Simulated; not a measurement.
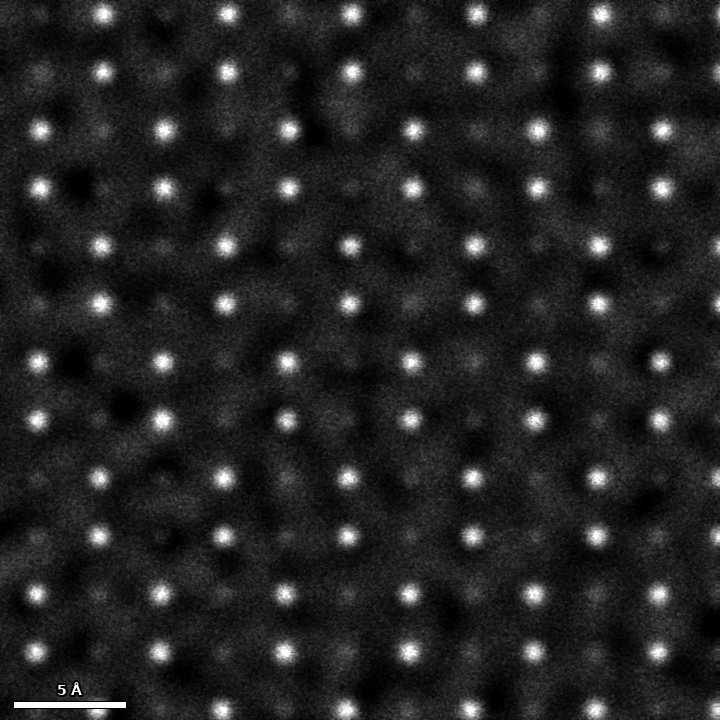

Dark-field STEM-like image of ThGeO$_{4}$ (I4_1/amd, No. 141). The image is simulated as a sum over atoms of Z^1.7, blurred by a 0.69 Å probe (no channelling). Shot noise, a slight drift and the speckle of an amorphous layer were added. Model: the end point of a relaxation at fixed volume with DFT PBE, scalar-relativistic, plane waves, PAW.

```cif
data_structure
_symmetry_space_group_name_H-M 'I4_1/amd:1'
_symmetry_Int_Tables_number 141
_cell_length_a 7.3669
_cell_length_b 7.3669
_cell_length_c 6.6216
_cell_angle_alpha 90.000
_cell_angle_beta 90.000
_cell_angle_gamma 90.000
_cell_volume 359.36
loop_
_atom_site_label
_atom_site_type_symbol
_atom_site_symmetry_multiplicity
_atom_site_Wyckoff_symbol
_atom_site_fract_x
_atom_site_fract_y
_atom_site_fract_z
_atom_site_occupancy
Ge1 Ge 4 b 0.00000 0.00000 0.50000 1
Th1 Th 4 a 0.50000 0.00000 0.75000 1
O1 O 16 h 0.50000 0.31902 0.82023 1
```

Which beam direction gives this image, [111], [110], [112] or [201]? (Directions equivalent by symmetry count as one.)

Answer. [111]. The projected cells are 5.59 × 5.91 Å, 118° for [111]; 3.09 × 3.09 Å, 115° for [110]; 2.05 × 5.21 Å, 90° for [112]; 3.02 × 3.98 Å, 112° for [201], and the image repeats as the [111] one does.

A run of the PBE fixed-volume relaxation behind this (12 atoms in its input) needed 45 s of wall time on 8 threads (processor not recorded). The program was a development build.
